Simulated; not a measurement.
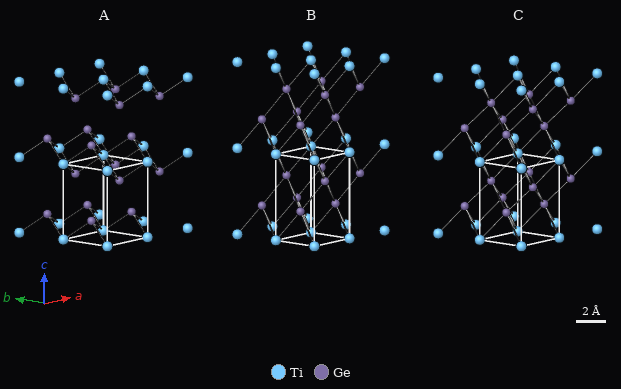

3 geometries from one relaxation of a crystal of TiGe$_{2}$ (a generated structure, set up in P-3m1) (coarse preliminary run), in shuffled order. A ball-and-stick model of the cell of the calculation, repeated 2 × 2 × 2 with one cell outlined, seen from a free direction.

Method: DFT PBE, scalar-relativistic, plane waves, PAW. Settings: plane-wave cutoff 420 eV; k-point mesh 6 × 6 × 4; occupations gaussian; smearing width 0.1 eV; no spin polarisation; cell and atoms relaxed; force threshold 0.04 eV/Å; at most 70 steps.

Put them in the order of the run, from the start to the converged end.

Answer. A, C, B. They are steps 0, 4, 12, at +2.127 eV per cell of the calculation, +0.540 eV per cell of the calculation relative to the last. After 10 accepted moves (12 points after the start) the energy has fallen by 2.127 eV per cell of the calculation. Largest force component: 2.4 eV/Å at the start, 0.0013 eV/Å at the end. Pressure: 15.18 GPa at the start and 0.00 GPa at the end. At 2 points the geometry stayed and the basis and grid were re-selected for the new cell (energy shift of 4.8 meV per cell of the calculation at most each time). The largest moves relative to the cell, 0.58 Å, are those of Ge atoms. Ti stays in place. The drawn cell changes as follows: a = b 3.461 → 3.025 Å (−12.6 %), c 5.663 → 6.470 Å (+14.2 %); the volume changes by −12.7 %. Among the contacts that change: Ge–Ge 3.578 → 2.830 Å, Ti–Ti 3.461 → 3.025 Å, Ge–Ti 2.410 → 2.748 Å. Bond angles that change, for instance: Ge–Ti–Ge 91.8° → 66.8°, Ti–Ge–Ti 91.8° → 66.8°, Ge–Ti–Ge 88.2° → 113.2°. The space group stays P-3m1 (No. 164).

Time and hardware: the PBE cell relaxation behind this (3 atoms in its input) took 30 s (wall time) on one thread of Arm Neoverse V1, with a peak memory of 0.35 GiB. Command: `dft run input.yaml --threads 1 --pin off --max-ram 2560MiB --backend cpu --events-out ev --progress --plain --runs-dir out`. The host was shared with other jobs. The program was a development build.
